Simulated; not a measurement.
System: YOF, space group P4/nmm (No. 129) (cell built by us, not taken from a database).

Structure:
```yaml
crystal:
  lattice:
    - [3.86598, 0.00000, 0.00000]
    - [0.00000, 3.86598, 0.00000]
    - [0.00000, 0.00000, 5.49522]
  atoms:
    - { symbol: O, position: [0.50000, 0.50000, 0.00000] }
    - { symbol: O, position: [0.00000, 0.00000, 0.00000] }
    - { symbol: Y, position: [0.50000, 0.00000, 0.80292] }
    - { symbol: Y, position: [0.00000, 0.50000, 0.19708] }
    - { symbol: F, position: [0.50000, 0.00000, 0.40117] }
    - { symbol: F, position: [0.00000, 0.50000, 0.59883] }
```

Calculation: Born effective charges by linear response at the zone centre, in units of the proton charge, Cartesian axes of the given cell; DFT, r2SCAN, plane waves, PAW. Level: r2SCAN, no spin polarisation.

periodic directions 3; potentials PAW; wave cutoff 500 eV; k mesh 6×6×4.

Predict the mean Born effective charge of each atom. The cases: O 1; O 2; Y 1; Y 2; F 1; F 2.

Y 1 and Y 2 share the largest size, 3.60 e, and the charges add up to 0.00 e. O 1 and O 2 are equally anisotropic; for O 1: its diagonal components run from −2.63 to −1.55 e. The Born charge xx, in e, is −2.634 for O 1, −2.634 for O 2, 3.717 for Y 1, 3.717 for Y 2, −1.082 for F 1 and −1.082 for F 2. The Born charge zz, in e, is −1.553 for O 1, −1.553 for O 2, 3.359 for Y 1, 3.359 for Y 2, −1.806 for F 1 and −1.806 for F 2.

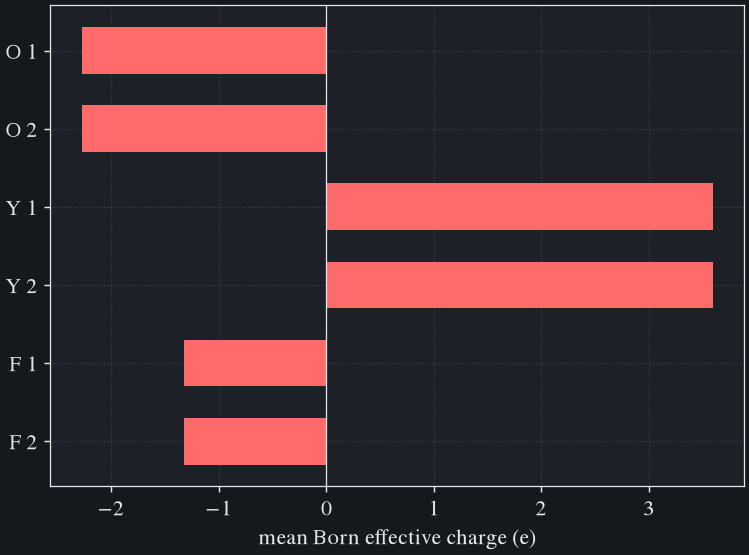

Limits of the calculation: empty bands loosely converged; reference bands not vouched for.

Time and hardware: the run behind this (6 atoms in its input) took 55 s of wall time on one NVIDIA H100 GPU, with 2 threads of AMD EPYC 7R13 (Zen 3). The host was shared, and the program was a development build.
